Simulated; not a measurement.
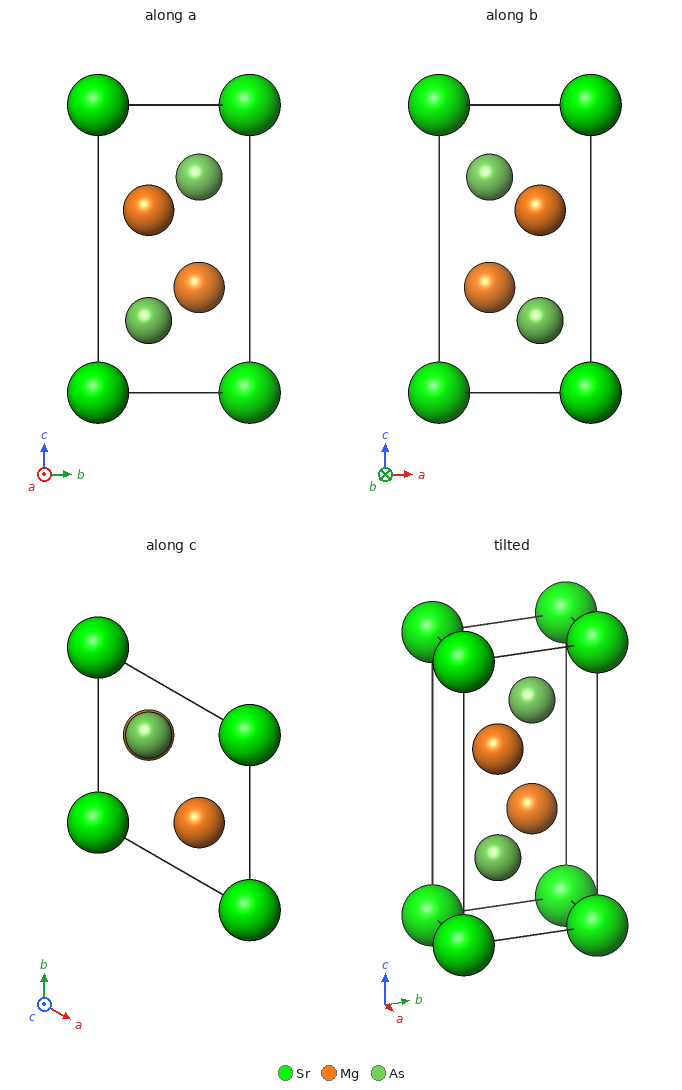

Structure drawing (spheres-only), viewed along the a axis, along the b axis, along the c axis and slightly off an axis. One conventional unit cell is framed, with atoms on its boundary repeated.

Lattice parameters: a = 4.476 Å, b = 4.476 Å, c = 7.353 Å, α = 90.00°, β = 90.00°, γ = 120.00°.

Give the structure in the form of a table of Wyckoff sites, with free fractional coordinates to two decimals.

Space group P-3m1 (No. 164).
```csv
atom,site,x,y,z
Sr,1a,0.00,0.00,0.00
Mg,2d,0.6667,0.3333,0.63
As,2d,0.6667,0.3333,0.25
```

The structure is a generated cell, made by putting these elements into a known structure type (the compound may or may not exist in this form); no relaxation was done. The program was used for an electronic-structure calculation on it.

The run behind this (5 atoms in its input) took 48 s of wall time on one thread (processor not recorded). The program was a development build.
